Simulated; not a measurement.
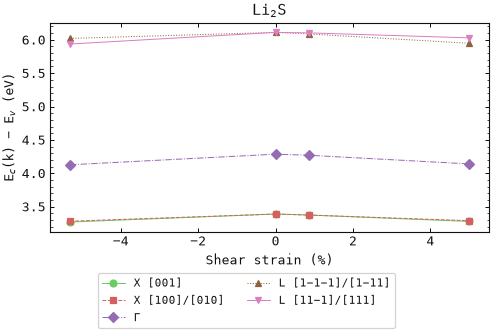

Lowest conduction level at each named k point, counted from the valence-band top at Γ.

System: antifluorite-type Li$_{2}$S, space group Fm-3m (No. 225), 3 atoms in the primitive cell, relaxed with r2SCAN; unstrained, cubic a = 5.691 Å. The cell is sheared in the xy plane (engineering strain), and the atoms are relaxed again with r2SCAN. Points keep the names of the unstrained cell; those that the strain makes unlike carry their directions on the cubic axes x, y, z. PBE, built-in PAW set, no spin polarisation, no spin-orbit coupling, 8×8×8 k mesh, 420 eV cutoff.

Q: How does the strain split the L points of the conduction band?

A: Unstrained, the L points are equivalent. At −5.31 % the lowest conduction level is 5.94 eV at L [11−1]/[111] and 6.02 eV at L [1−1−1]/[1−11] above the valence top, a splitting of 0.08 eV, or 16 meV for each 1 % of strain on average.

The values:
```csv
strain,X [001] (eV),X [100]/[010] (eV),Γ (eV),L [1−1−1]/[1−11] (eV),L [11−1]/[111] (eV)
−5.31 %,3.27,3.28,4.13,6.02,5.94
0 %,3.39,3.39,4.29,6.11,6.11
+0.85 %,3.37,3.37,4.27,6.09,6.10
+5 %,3.28,3.29,4.14,5.95,6.03
```

The strain splits the threefold valence top at Γ, and levels count from its highest part. LDA, GGA and most meta-GGA functionals understate gaps. The cell was built by a generator and needn't be a form met in nature.

Timing: 4 timed runs behind this (PBE single point; inputs of 3 atoms) needed 0.42 to 5.1 s of wall time each, on 4 threads of Arm Neoverse V2 (where recorded). Launch command of the longest: `dft run input.yaml --threads 4 --pin off --max-ram 3686MiB --backend cpu --events-out ev --progress --plain --runs-dir out`. Some hosts were shared, so the times are rough. The program was a development build.
